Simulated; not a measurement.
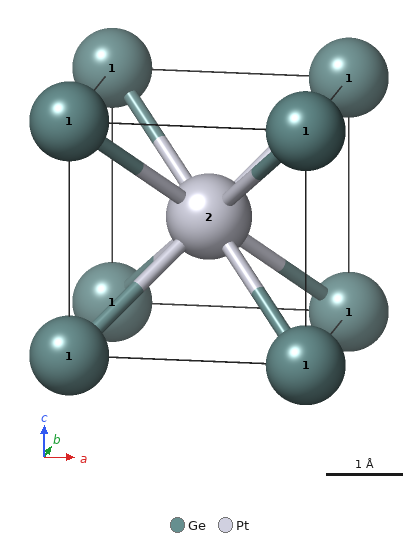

**Figure 1.** The starting structure (ball-and-stick view of the cell of the calculation, seen slightly off an axis; atoms are numbered from 1 in the order of the input). Near neighbours in the crystal (not all of them lie inside the picture): Ge has 8 Pt at 2.77 Å; Pt has 8 Ge at 2.77 Å.

## Geometry relaxation, with input and output: GePt

The run: geometry relaxation of GePt (Pm-3m, 2 atoms in the cell). Method and program: DFT PBE, scalar-relativistic, plane waves, PAW, no spin polarisation.

The structure was made by swapping elements on the sites of another compound; it need not be a known phase. It belongs to a series of runs on one base structure; here: caesium chloride type (Pm-3m, No. 221). Figures and captions count atoms from 1; the log counts them from 0 in places.

What the program printed
```
Engine: dft, x86_64-unknown-linux-gnu
Pseudopotentials: kind: paw
Pseudopotential: Ge, paw, valence charge 14, recommended cutoff 420 eV (normal), Ge.paw
Pseudopotential: Pt, paw, valence charge 18, recommended cutoff 420 eV (normal), Pt.paw
Functional definition: PBE
  parameter kappa = 0.804
  parameter beta = 0.06672455060314922
  exchange = pbe_x(kappa = kappa, mu = beta*pi^2/3)
  correlation = pbe_c(beta = beta)
Crystal: 2 atoms, lattice volume = 32.751 Å³
Basis set: ecut = 420 eV, 619 PW (Γ), exchange–correlation on 48×48×48 points (8 copies of the dense FFT grid, shifted against one another)
Bands: 20, of which v1, the nominal top of the filled ones, is band 16 counted from 1 (15 counted from 0)
Symmetry: 48 space group operations
Space group: Pm-3m (ITA 221), of the structure as read, at distance tolerance 3.2e-5 Å
k-points: 220 of 5832
Non-local potential: Ge, projectors of the file, l = 0: 2, l = 1: 2, l = 2: 3, l = 3: 1
Non-local potential: Pt, projectors of the file, l = 0: 3, l = 1: 2, l = 2: 2, l = 3: 1
PAW form: soft (Blöchl's): semilocal exchange-correlation on the pseudo side does not see the compensation charge
PAW one-centre angular grid: Ge, 590 points (default); XC on 64 Gauss nodes
PAW one-centre angular grid: Pt, 590 points (default); XC on 64 Gauss nodes
Initial density: superposition of atomic densities (neutral atoms: chi_scale 0, normalization atom), corrected by the library's trained network
Initial wavefunctions: pseudopotential atomic-orbital guess
Functional: x = pbe(κ = 0.804, μ = 0.2195149727645171), c = pbe(β = 0.06672455060314922)
SCF iter   1: F=—  HF=-16818.239800 eV  |F-HF|=—  |Δ(HF+E_count)|=         —  Δρ=2.98e-3  dr2=4.29e-3  ethr=1.77e-3  ⟨swp⟩=5.1  Hψ=17763  notcnv=0
preconditioner: auto → none  [metal: Δε(μ)=0.010 eV  Ē_g=17.768 eV  σ=0.100 eV  W_gap=0.05  n_scr=6 (ndim 8)  ℏωp=31.8 eV  f_vac=0.000  D(μ)=0.92/eV (n_scr^D=6)  sad-step TF]
SCF iter   2: F=—  HF=-16818.240592 eV  |F-HF|=—  |Δ(HF+E_count)|=   7.92e-4  Δρ=2.08e-3  dr2=2.45e-3  ethr=1.34e-5  ⟨swp⟩=2.0  Hψ=7221  notcnv=0
SCF iter   3: F=—  HF=-16818.240225 eV  |F-HF|=—  |Δ(HF+E_count)|=   3.68e-4  Δρ=4.46e-4  dr2=1.08e-4  ethr=7.65e-6  ⟨swp⟩=1.6  Hψ=4712  notcnv=0
SCF iter   4: F=—  HF=-16818.240203 eV  |F-HF|=—  |Δ(HF+E_count)|=   2.10e-5  Δρ=1.29e-4  dr2=2.21e-6  ethr=3.36e-7  ⟨swp⟩=2.0  Hψ=5556  notcnv=0
SCF iter   5: F=—  HF=-16818.240181 eV  |F-HF|=—  |Δ(HF+E_count)|=   2.27e-5  Δρ=2.41e-5  dr2=1.19e-7  ethr=6.92e-9  ⟨swp⟩=2.0  Hψ=6934  notcnv=0
SCF iter   6: F=-16818.240181 eV  HF=-16818.240181 eV  |F-HF|=3.97e-9  |Δ(HF+E_count)|=   8.15e-8  Δρ=6.56e-6  dr2=1.11e-8  ethr=3.13e-10  ⟨swp⟩=8.1  Hψ=28104  notcnv=0
SCF 1 converged in 6 iterations: F = -16818.240181 eV  dr2 = 1.11e-8
  greatest PAW one-centre occupation: 1.000 electrons in one spin orbital (limit 2), on the Pt atom at site 1 (counted from 0), in its partial waves of l = 0
relax step   1: F+E_penalty+E_count = -16818.24018075 eV  Δ(F+E_penalty+E_count) = +0.000e0 eV  max|allowed force component| = 1.028e-28 eV/Å  Δτ_max = 0.0000 Å  P = -1.170 GPa  Ω = 32.751 Å³  (6 SCF iters, dr2 threshold 1.00e-7 eV, accepted)
Crystal: 2 atoms, lattice volume = 32.204 Å³
Initial density: handed on by an earlier stage of this run
Initial wavefunctions: those handed on with the density
iter 1 solved again at ethr=7.10e-6 eV; its pass at ethr=3.10e-3 eV (dr2=2.27e-3 eV) is discarded
SCF iter   1: F=—  HF=-16818.240788 eV  |F-HF|=—  |Δ(HF+E_count)|=         —  Δρ=2.02e-3  dr2=2.09e-3  ethr=7.10e-6  ⟨swp⟩=1.0  Hψ=22742  notcnv=0
preconditioner: auto → none  [metal: Δε(μ)=0.019 eV  Ē_g=17.869 eV  σ=0.100 eV  W_gap=0.11  n_scr=6 (ndim 8)  ℏωp=32.1 eV  f_vac=0.000  D(μ)=0.92/eV (n_scr^D=6)]
SCF iter   2: F=—  HF=-16818.240400 eV  |F-HF|=—  |Δ(HF+E_count)|=   3.88e-4  Δρ=7.36e-4  dr2=2.38e-4  ethr=6.53e-6  ⟨swp⟩=1.2  Hψ=4458  notcnv=0
SCF iter   3: F=—  HF=-16818.240349 eV  |F-HF|=—  |Δ(HF+E_count)|=   5.11e-5  Δρ=1.47e-4  dr2=7.51e-6  ethr=7.45e-7  ⟨swp⟩=1.9  Hψ=4812  notcnv=0
SCF iter   4: F=—  HF=-16818.240316 eV  |F-HF|=—  |Δ(HF+E_count)|=   3.25e-5  Δρ=2.28e-5  dr2=7.78e-8  ethr=2.35e-8  ⟨swp⟩=2.4  Hψ=6813  notcnv=0
iter 5 did not close the SCF: its close was put off for the readings that it lacked (scf_convergence_deferred on its scf_iter line)
SCF iter   5: F=-16818.240316 eV  HF=-16818.240316 eV  |F-HF|=1.14e-8  |Δ(HF+E_count)|=   4.07e-8  Δρ=1.29e-5  dr2=1.13e-8  ethr=2.43e-10  ⟨swp⟩=2.1  Hψ=7184  notcnv=0
SCF iter   6: F=-16818.240316 eV  HF=-16818.240316 eV  |F-HF|=7.28e-12  |Δ(HF+E_count)|=   1.30e-8  Δρ=1.09e-6  dr2=1.32e-10  ethr=3.53e-11  ⟨swp⟩=4.2  Hψ=22166  notcnv=0
SCF 2 converged in 6 iterations: F = -16818.240316 eV  dr2 = 1.32e-10
relax step   2: F+E_penalty+E_count = -16818.24031643 eV  Δ(F+E_penalty+E_count) = -1.357e-4 eV  max|allowed force component| = 8.546e-30 eV/Å  Δτ_max = 0.0000 Å  P = +1.232 GPa  Ω = 32.204 Å³  energy of the carried Pulay correction = +1.735e-4 eV  (6 SCF iters, dr2 threshold 2.00e-7 eV, rejected (line search))
Crystal: 2 atoms, lattice volume = 32.483 Å³
iter 1 solved again at ethr=1.40e-6 eV; its pass at ethr=3.10e-3 eV (dr2=4.48e-4 eV) is discarded
SCF iter   1: F=—  HF=-16818.241417 eV  |F-HF|=—  |Δ(HF+E_count)|=         —  Δρ=1.04e-3  dr2=5.56e-4  ethr=1.40e-6  ⟨swp⟩=2.0  Hψ=22578  notcnv=0
preconditioner: auto → none  [metal: Δε(μ)=0.014 eV  Ē_g=17.806 eV  σ=0.100 eV  W_gap=0.08  n_scr=6 (ndim 8)  ℏωp=31.9 eV  f_vac=0.000  D(μ)=0.90/eV (n_scr^D=6)]
SCF iter   2: F=—  HF=-16818.241317 eV  |F-HF|=—  |Δ(HF+E_count)|=   1.00e-4  Δρ=3.71e-4  dr2=5.90e-5  ethr=1.40e-6  ⟨swp⟩=2.0  Hψ=4969  notcnv=0
SCF iter   3: F=—  HF=-16818.241276 eV  |F-HF|=—  |Δ(HF+E_count)|=   4.16e-5  Δρ=8.89e-5  dr2=3.25e-6  ethr=1.84e-7  ⟨swp⟩=1.3  Hψ=4499  notcnv=0
SCF iter   4: F=—  HF=-16818.241272 eV  |F-HF|=—  |Δ(HF+E_count)|=   4.18e-6  Δρ=1.26e-5  dr2=2.27e-8  ethr=1.01e-8  ⟨swp⟩=2.0  Hψ=6858  notcnv=0
SCF iter   5: F=—  HF=-16818.241272 eV  |F-HF|=—  |Δ(HF+E_count)|=   1.24e-8  Δρ=7.08e-6  dr2=3.56e-9  ethr=7.09e-11  ⟨swp⟩=2.0  Hψ=6850  notcnv=0
SCF iter   6: F=—  HF=-16818.241272 eV  |F-HF|=—  |Δ(HF+E_count)|=   5.34e-9  Δρ=6.75e-7  dr2=6.04e-11  ethr=1.11e-11  ⟨swp⟩=2.5  Hψ=6862  notcnv=0
SCF iter   7: F=-16818.241272 eV  HF=-16818.241272 eV  |F-HF|=3.64e-12  |Δ(HF+E_count)|=  8.37e-11  Δρ=7.85e-8  dr2=1.35e-12  ethr=1.00e-12  ⟨swp⟩=5.0  Hψ=18518  notcnv=0
SCF 3 converged in 7 iterations: F = -16818.241272 eV  dr2 = 1.35e-12
relax step   3: F+E_penalty+E_count = -16818.24127166 eV  Δ(F+E_penalty+E_count) = -1.091e-3 eV  max|allowed force component| = 5.177e-30 eV/Å  Δτ_max = 0.0000 Å  P = -0.020 GPa  Ω = 32.483 Å³  energy of the carried Pulay correction = +8.485e-5 eV  (7 SCF iters, accepted)
Initial wavefunctions: pseudopotential atomic-orbital guess (no wavefunctions were taken with the density)
iter 1 solved again at ethr=5.11e-9 eV; its pass at ethr=3.10e-3 eV (dr2=1.63e-6 eV) is discarded
SCF iter   1: F=—  HF=-16818.241214 eV  |F-HF|=—  |Δ(HF+E_count)|=         —  Δρ=1.62e-5  dr2=1.50e-8  ethr=5.11e-9  ⟨swp⟩=3.7  Hψ=32194  notcnv=0
preconditioner: auto → none  [metal: Δε(μ)=0.016 eV  Ē_g=17.808 eV  σ=0.100 eV  W_gap=0.09  n_scr=6 (ndim 8)  ℏωp=31.9 eV  f_vac=0.000  D(μ)=0.90/eV (n_scr^D=6)]
SCF iter   2: F=—  HF=-16818.241186 eV  |F-HF|=—  |Δ(HF+E_count)|=   2.83e-5  Δρ=7.96e-6  dr2=4.12e-9  ethr=4.69e-11  ⟨swp⟩=2.0  Hψ=7845  notcnv=0
SCF iter   3: F=—  HF=-16818.241186 eV  |F-HF|=—  |Δ(HF+E_count)|=   1.81e-9  Δρ=1.88e-6  dr2=1.89e-10  ethr=1.29e-11  ⟨swp⟩=2.0  Hψ=7034  notcnv=0
iter 4 did not close the SCF: its close was put off for the readings that it lacked (scf_convergence_deferred on its scf_iter line)
SCF iter   4: F=-16818.241186 eV  HF=-16818.241186 eV  |F-HF|=7.28e-12  |Δ(HF+E_count)|=  1.60e-10  Δρ=3.16e-7  dr2=1.12e-11  ethr=1.00e-12  ⟨swp⟩=2.0  Hψ=7667  notcnv=0
iter 5 did not close the SCF: its close was put off for the readings that it lacked (scf_convergence_deferred on its scf_iter line)
SCF iter   5: F=-16818.241186 eV  HF=-16818.241186 eV  |F-HF|=3.64e-12  |Δ(HF+E_count)|=  7.28e-12  Δρ=7.43e-8  dr2=5.69e-13  ethr=1.00e-12  ⟨swp⟩=1.0  Hψ=4400  notcnv=0
iter 6 did not close the SCF: its close was put off for the readings that it lacked (scf_convergence_deferred on its scf_iter line)
SCF iter   6: F=-16818.241186 eV  HF=-16818.241186 eV  |F-HF|=3.64e-12  |Δ(HF+E_count)|=    0.00e0  Δρ=3.75e-9  dr2=3.73e-15  ethr=1.00e-12  ⟨swp⟩=1.0  Hψ=4400  notcnv=0
iter 7 did not close the SCF: its close was put off for the readings that it lacked (scf_convergence_deferred on its scf_iter line)
SCF iter   7: F=-16818.241186 eV  HF=-16818.241186 eV  |F-HF|=3.64e-12  |Δ(HF+E_count)|=  3.64e-12  Δρ=8.59e-10  dr2=8.75e-17  ethr=1.00e-12  ⟨swp⟩=1.0  Hψ=4400  notcnv=0
SCF iter   8: F=-16818.241186 eV  HF=-16818.241186 eV  |F-HF|=3.64e-12  |Δ(HF+E_count)|=  7.28e-12  Δρ=1.63e-10  dr2=5.75e-18  ethr=1.00e-12  ⟨swp⟩=2.0  Hψ=11906  notcnv=0
SCF 4 converged in 8 iterations: F = -16818.241186 eV  dr2 = 5.75e-18
relax step   4: F+E_penalty+E_count = -16818.24118558 eV  Δ(F+E_penalty+E_count) = +8.607e-5 eV  max|allowed force component| = 1.147e-29 eV/Å  Δτ_max = 0.0000 Å  P = -0.018 GPa  Ω = 32.483 Å³  stress off target by 1.79e-2 GPa  SCF on the basis re-selected at this cell (its energy is not comparable with the rows above)  (8 SCF iters)
```

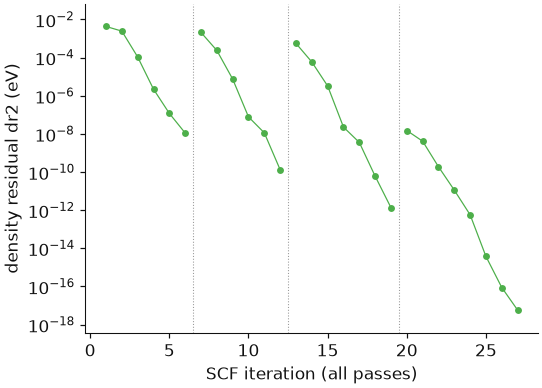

**Figure 2.** Convergence of the self-consistent field: density residual dr2 against the SCF iteration. The dotted lines part the SCF passes of the relaxation: geometry steps, rejected trials and re-solves on a re-selected basis. The passes take 6, 6, 7 and 8 iterations.

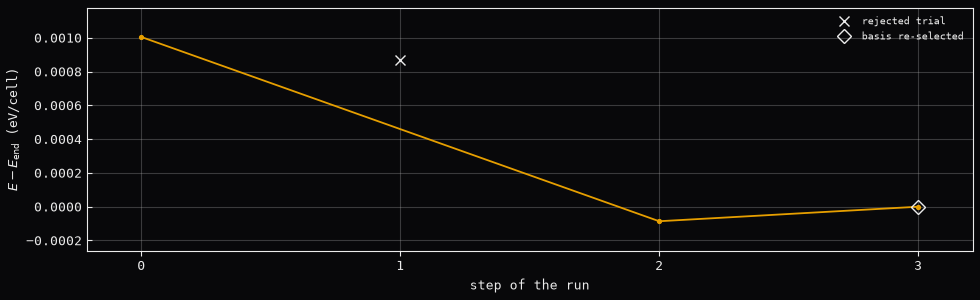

**Figure 3.** Progress of the relaxation, step by step (the first geometry is step 0 here and step 1 in the log). No atom moves by more than 0.005 Å relative to the cell. Over 2 geometry steps the energy falls by 1.1 meV per cell of the calculation. All forces vanish by symmetry, so only the cell relaxes. The pressure goes from −1.17 to −0.02 GPa. The line search rejected the trial step at point 1 (counted from 0) and went back. A last SCF at the same geometry on a re-selected plane-wave basis shifts the energy by +0.1 meV per cell of the calculation.

```
basis re-selected at this cell: Δ(F+E_penalty+E_count) = +8.607e-5 eV, ΔP = +0.002 GPa vs the last step (what re-selecting the basis moved, of the pressure what is left beyond the Pulay correction that the steps carried, after the strain that the cell walked since its last selection, with what the two solves' SCF thresholds leave and, on support functions, any second-order correction that the steps lacked; it is no measure of the basis error at this ecutwfc). This SCF's stress stands 1.79e-2 GPa from its target on what of the cell is left free (relax.cell.stress_tol is 5.00e-2 GPa) and its largest allowed force component is 1.15e-29 eV/Å (relax.f_tol is 1.00e-2 eV/Å): within both
SCF converged after 8 iterations
Free energy (F): -16818.241186 eV
Harris-Foulkes:  -16818.241186 eV  (|F-HF|=3.64e-12)
Internal energy: -16818.236665 eV  (E = F + TS)
E sigma→0 (E₀):  -16818.238925 eV
Entropy (-TS):   -0.004521 eV (-2.260 meV/atom)
Fermi energy:    17.575889 eV
--- Per-component energies (eV) ---
  E_band       = -258.828482
  E_kinetic    = 750.117557
  E_local      = -3608.768864  (includes V_loc(G=0)·N_el)
  E_nonlocal   = 617.638408
  E_hartree    = 1474.634814
  E_xc         = -337.741033
  E_vxc        = -367.922721  (∫ρ·V_xc dr)
  E_paw        = -11472.837926  (= ΣΔE_a)
  E_vpaw       = -599.163091  (= ΣTr[D̂ρ^β])
  E_aug_tail   = 0.000600  (compensation charges beyond the density's cutoff)
  E_ewald      = -4241.280221
  E_smearing   = -0.004521  (= −TS)
  E_closure    = -0.000000  (closes the sum)
  Σ components = -16818.241186   (vs F -16818.241186, Δ=0.00e0)
--- Forces (eV/Å), atoms counted from 1 ---
  atom   1  Ge    -0.00000000    -0.00000000     0.00000000
  atom   2  Pt     0.00000000    -0.00000000    -0.00000000
  max |Σ_I F_I| component: 2.33e-29 eV/Å
--- Stress (GPa, compression-positive) ---
       -0.017918      -0.000000      -0.000000
       -0.000000      -0.017918      -0.000000
       -0.000000      -0.000000      -0.017918
  P = ⅓ Tr σ = -0.0179 GPa (-0.179 kbar)
--- Band table (eV; the first three rows and the last of 220) ---
  k-point 0: bands = ["-80.7908", "-35.0281", "-35.0281", "-35.0281", "-7.3501", "-7.3501", "-7.3007", "-7.3007", "-7.3007", "4.8445", "12.8775", "12.8775", "15.3573", "15.3573", "15.3573", "19.4301", "19.4301", "19.4301", "21.9813", "27.5009"]
  k-point 1: bands = ["-80.7908", "-35.0296", "-35.0279", "-35.0279", "-7.3500", "-7.3485", "-7.3010", "-7.3010", "-7.3006", "4.8943", "12.8823", "12.8885", "15.2839", "15.2839", "15.3603", "18.9795", "19.5528", "19.5528", "22.3730", "27.4113"]
  k-point 2: bands = ["-80.7907", "-35.0341", "-35.0276", "-35.0276", "-7.3496", "-7.3440", "-7.3022", "-7.3022", "-7.3003", "5.0427", "12.8778", "12.9206", "15.0902", "15.0902", "15.3687", "18.1069", "19.8944", "19.8944", "23.0683", "27.1621"]
  k-point 219: bands = ["-80.7870", "-35.0698", "-35.0698", "-35.0698", "-7.3309", "-7.3309", "-7.3309", "-7.2672", "-7.2672", "11.3650", "11.3650", "11.3650", "12.1670", "16.4266", "16.4266", "20.1015", "20.1015", "20.1015", "21.6609", "21.6609"]
--- Relaxed structure (3 steps of the walk, 2 accepted, 1 SCFs on fresh bases) ---
  F+E_penalty+E_count = -16818.24118558 eV   max|allowed force component| = 1.147e-29 eV/Å   (the final SCF, on the basis selected at the relaxed cell)
  cell:  # Å, volume = 32.4826 Å³
    - [3.1906813821215216, 0.0, -2.5679065925163143e-34]
    - [0.0, 3.1906813821215216, 1.2839532962581572e-34]
    - [-2.5679065925163143e-34, 1.2839532962581572e-34, 3.1906813821215216]
  atoms:
    - { symbol: Ge, position: [-1.824916526433615e-47, -9.124582632168075e-48, 4.562291316084038e-48] }
    - { symbol: Pt, position: [0.5, 0.5, 0.5] }
```

Trajectory as extended XYZ (Å, eV, eV/Å), 4 frames, from step=1 to step=4
```
2
Lattice="3.1995 0.0000 0.0000 0.0000 3.1995 0.0000 0.0000 0.0000 3.1995" Properties=species:S:1:pos:R:3:forces:R:3 step=1 energy=-16818.24018 pressure_GPa=-1.17
Ge    0.0000    0.0000    0.0000    0.0000   0.0000   0.0000
Pt    1.5997    1.5997    1.5997    0.0000   0.0000   0.0000
2
Lattice="3.1815 0.0000 0.0000 0.0000 3.1815 0.0000 0.0000 0.0000 3.1815" Properties=species:S:1:pos:R:3:forces:R:3 step=2 energy=-16818.24032 pressure_GPa=1.23 accepted=F
Ge    0.0000    0.0000    0.0000    0.0000   0.0000   0.0000
Pt    1.5908    1.5908    1.5908    0.0000   0.0000   0.0000
2
Lattice="3.1907 0.0000 0.0000 0.0000 3.1907 0.0000 0.0000 0.0000 3.1907" Properties=species:S:1:pos:R:3:forces:R:3 step=3 energy=-16818.24127 pressure_GPa=-0.02
Ge    0.0000    0.0000    0.0000    0.0000   0.0000   0.0000
Pt    1.5953    1.5953    1.5953    0.0000   0.0000   0.0000
2
Lattice="3.1907 0.0000 0.0000 0.0000 3.1907 0.0000 0.0000 0.0000 3.1907" Properties=species:S:1:pos:R:3:forces:R:3 step=4 energy=-16818.24119 pressure_GPa=-0.02
Ge    0.0000    0.0000    0.0000    0.0000   0.0000   0.0000
Pt    1.5953    1.5953    1.5953    0.0000   0.0000   0.0000
```

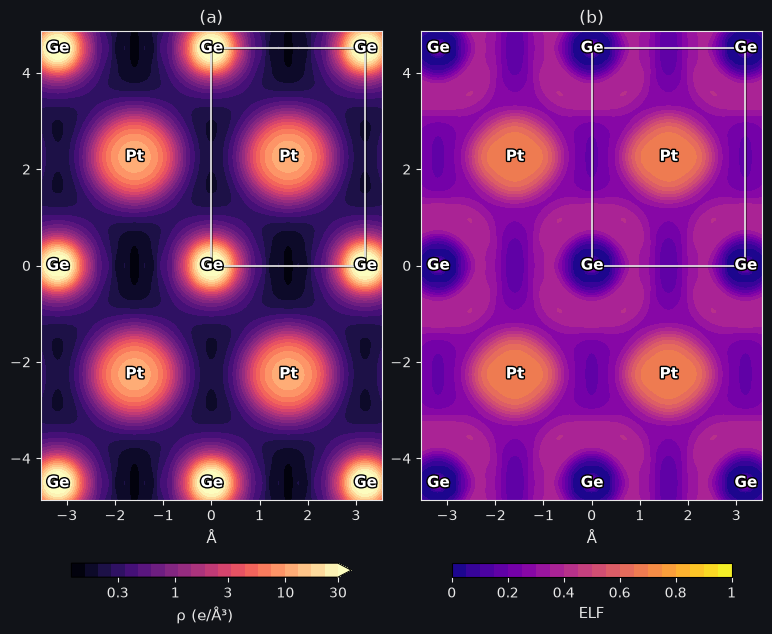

**Figure 4.** (a) valence pseudo-density; (b) electron localisation function on the (011) plane of the conventional cell. Atoms in the plane: Ge and Pt. Ge–Pt (2.76 Å): ρ at the midpoint is about 0.33 e/Å³; the ELF is about 0.35 at the midpoint (metallic bonding. Away from the nuclei the density in this plane falls to 0.11 e/Å³ at its lowest. The strong features right at Pt lie inside the PAW spheres (semicore, d or f shells) and say nothing about bonding. In a PAW calculation such maps are meaningful between the atoms, not at the nuclei.

This output came from the following input.

The input
```yaml
crystal:
  lattice:
    - [3.1994579022, 0.0, 0.0]
    - [0.0, 3.1994579022, 0.0]
    - [0.0, 0.0, 3.1994579022]
  atoms:
    - { symbol: Ge, position: [0.0, 0.0, 0.0] }
    - { symbol: Pt, position: [0.5, 0.5, 0.5] }
basis:
  ecutwfc: 420
kpoints:
  mp_grid: { grid: [18, 18, 18] }
hamiltonian:
  xc: pbe
scf:
  occupations: { method: gaussian, width: 0.1 }
output:
  forces: true
  stress: true
  eigenvalues: true
  write_density: true
  write_potential: true
  elf: true
  volumetric_format: npy
relax:
  adjacent_minimum: "off"
  f_tol: 0.01
  max_steps: 80
  cell: { stress_tol: 0.05 }
```

Launch command:
```bash
dft run input.yaml --threads 1 --pin off --max-ram 2560MiB --backend cpu --events-out ev --progress --plain --runs-dir out
```

Key numbers

```json
{"quantity": "outcome", "value": "converged"}
{"quantity": "space group (tolerance 0.01 Å)", "value": "Pm-3m (221)"}
{"quantity": "electrons treated", "value": "32"}
{"quantity": "free energy", "value": "−16818.2412 eV"}
{"quantity": "Fermi energy", "value": "17.576 eV"}
{"quantity": "gap on the k-point mesh", "value": "none (metallic)"}
{"quantity": "pressure", "value": "−0.02 GPa"}
{"quantity": "final volume", "value": "32.48 Å³"}
{"quantity": "largest force (length of the vector) at the end", "value": "under 0.001 eV/Å"}
{"quantity": "final cell", "value": "a = 3.191 Å, b = 3.191 Å, c = 3.191 Å, α = 90.00°, β = 90.00°, γ = 90.00°"}
{"quantity": "hardware", "value": "1 thread of Intel Xeon (Granite Rapids), 192 GiB of memory available, shared host"}
{"quantity": "wall time", "value": "16 s"}
{"quantity": "peak memory", "value": "0.49 GiB"}
```

Notes

Spin–orbit coupling is left out, which matters for Pt.
